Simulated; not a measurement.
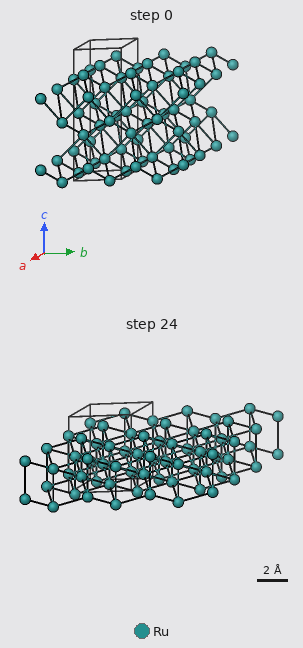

The structure of solid Ru (built on the grey arsenic (A7)_166 type) (coarse preliminary run) before (top) and after (bottom) a relaxation, at one scale.

Style: ball-and-stick. Shown: the conventional cell (3 times the calculation's cell), repeated 3 × 3 × 1 with one cell outlined, slightly off an axis. Lengths and directions refer to the drawn axes.

Case: grey arsenic (A7) type (R-3m, No. 166).

Computed with an electronic-structure code, DFT PBE, scalar-relativistic, plane waves, PAW.

The input:
```yaml
crystal:
  lattice:
    - [1.6398700866, 0.9467794359, 3.0409424665]
    - [-1.6398700866, 0.9467794359, 3.0409424665]
    - [0.0, -1.8935588719, 3.0409424665]
  atoms:
    - { symbol: Ru, position: [0.22754, 0.22754, 0.22754] }
    - { symbol: Ru, position: [0.77246, 0.77246, 0.77246] }
basis:
  ecutwfc: 420
kpoints:
  mp_grid: { grid: [6, 6, 6] }
hamiltonian:
  xc: pbe
scf:
  occupations: { method: gaussian, width: 0.1 }
  lower_state_search: "off"
output:
  forces: true
  stress: true
  eigenvalues: true
relax:
  adjacent_minimum: "off"
  f_tol: 0.04
  max_steps: 70
  cell: { stress_tol: 0.4 }
```

**Summarise the run.**

The energy falls by 1073 meV per atom in 20 accepted moves (24 points after the start). Largest force component: 3.8 eV/Å at the start, 0.0063 eV/Å at the end. The pressure goes from 58.42 to 0.11 GPa. The line search rejected the trial steps at points 10, 19 of the run, counted from 0. The SCF was repeated twice at an unchanged geometry on a basis and grid sized afresh for the cell, which shifted the energy by 134 meV per atom at most. The largest moves relative to the cell, 0.12 Å, are those of Ru1 and Ru2. Ru2 goes along −c. The volume changes by +0.3 %, with a = b 3.280 → 4.315 Å (+31.6 %), c 9.123 → 5.286 Å (−42.1 %). Some distances before and after: Ru1–Ru2 4.971 → 2.644 Å, Ru1–Ru2 (another image) 4.152 → 2.642 Å, Ru1–Ru2 (another image) 2.195 → 2.642 Å, Ru1–Ru2 (another image) 2.704 → 2.643 Å. New near contacts form: Ru1–Ru2 (4.15 → 2.64 Å), Ru1–Ru2 (4.97 → 2.64 Å). Among the angles between lasting bonds that change: Ru2–Ru1–Ru2 74.7° → 109.4°, Ru2–Ru1–Ru2 93.4° → 70.5°, Ru2–Ru1–Ru2 164.8° → 179.9°. The space group (tolerance 0.01 Å) goes from R-3m (No. 166) to Im-3m (No. 229). The run took roughly 30 core-seconds on a shared host.
